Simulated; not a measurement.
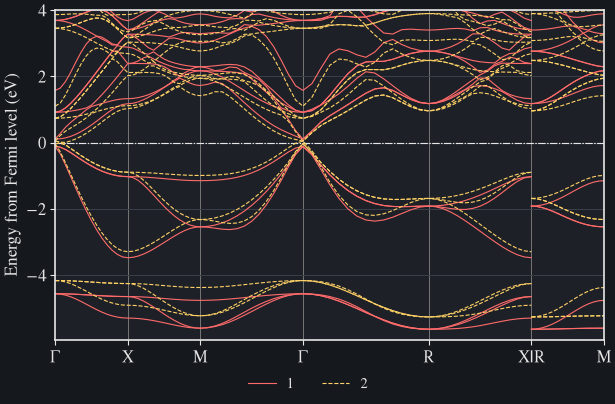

Band structures of Ca$_{3}$PbO, space group Pm-3m, 5 atoms in the cell, by two methods on the same cell. Each is counted from its own Fermi level.

Question: Which curve is which? The methods: r2SCAN, PBE.

Answer: 1 is r2SCAN; 2 is PBE. r2SCAN gives a gap of 0.22 eV along the path and PBE gives a semimetal.

Settings. r2SCAN: DFT r2SCAN, scalar-relativistic, plane waves, PAW, no spin polarisation, 8×8×8 k mesh, 500 eV cutoff, Gaussian smearing of 0.1 eV. PBE: DFT PBE, scalar-relativistic, plane waves, PAW, no spin polarisation, 8×8×8 k mesh, 420 eV cutoff, Gaussian smearing of 0.1 eV.

Spin-orbit coupling is left out, which matters for Pb.

Cost: of two timed runs behind this (inputs of 5 atoms), the shorter took 86 s of wall time and the longer 2.2 min, on one thread of Arm Neoverse N1. The hosts were shared with other jobs. The program was a development build.
